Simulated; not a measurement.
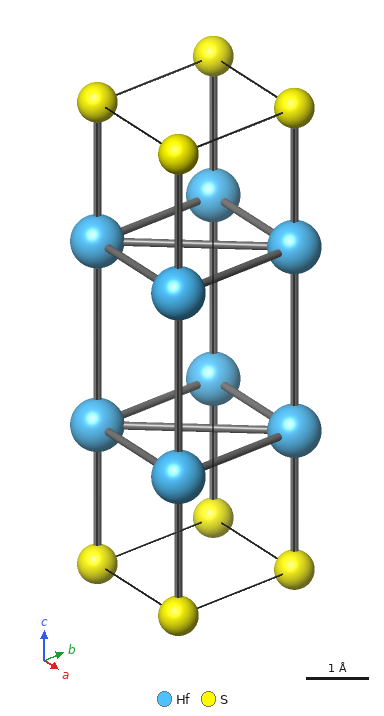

A ball-and-stick rendering, viewed slightly off an axis. Lines trace the edges of the conventional unit cell. Cell: a = 3.20 Å, b = 3.20 Å, c = 7.79 Å, α = 90.00°, β = 90.00°, γ = 120.00°.

The cell started as a random cell made by a generator, so it need not be a real form of the compound. Earlier steps of the study may have refined or changed the cell and positions. The program was used for an electronic-structure calculation on it.

Question: Describe the arrangement of the atoms.

Answer: The material is Hf2S. The symmetry is that of P6/mmm (No. 191), on a primitive hexagonal lattice. With Z = 1, the cell contains 2 Hf, 1 S. Within bonding distance, the neighbour counts come to Hf 8 and S 2.

All computed values are from the program, DFT PBE, scalar-relativistic, plane waves, PAW. Settings: wavefunction cutoff 420 eV, an 18×18×6 sampling of the Brillouin zone, Gaussian smearing of 0.1 eV, no spin polarisation.

Question: Metal or not?

Answer: No gap: in this calculation bands cross the Fermi level.

Question: What net charge does each kind of atom have (Bader)?

Answer: Hf +0.44 e; S -0.88 e.

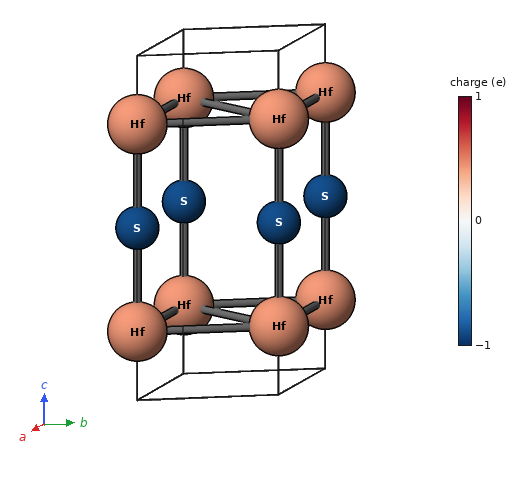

The atoms coloured by those charges. The run's cell of 3 atoms is drawn, so axes and origin can differ from the first picture.

Question: Does the calculation find this structure at rest?

Answer: Yes. All forces vanish to within 0.01 eV/Å. The pressure is 0.0 GPa, close to zero.

Cost: the PBE single point behind this (3 atoms in its input) needed 65 s (wall time) on one thread of Intel Xeon Platinum 8259CL (Skylake/Cascade Lake), with a peak memory of 0.72 GiB. Command: `dft run input.yaml --threads 1 --pin off --max-ram 2560MiB --backend cpu --events-out ev --progress --plain --runs-dir out`. The host was shared, so the time is rough. The program was a development build.
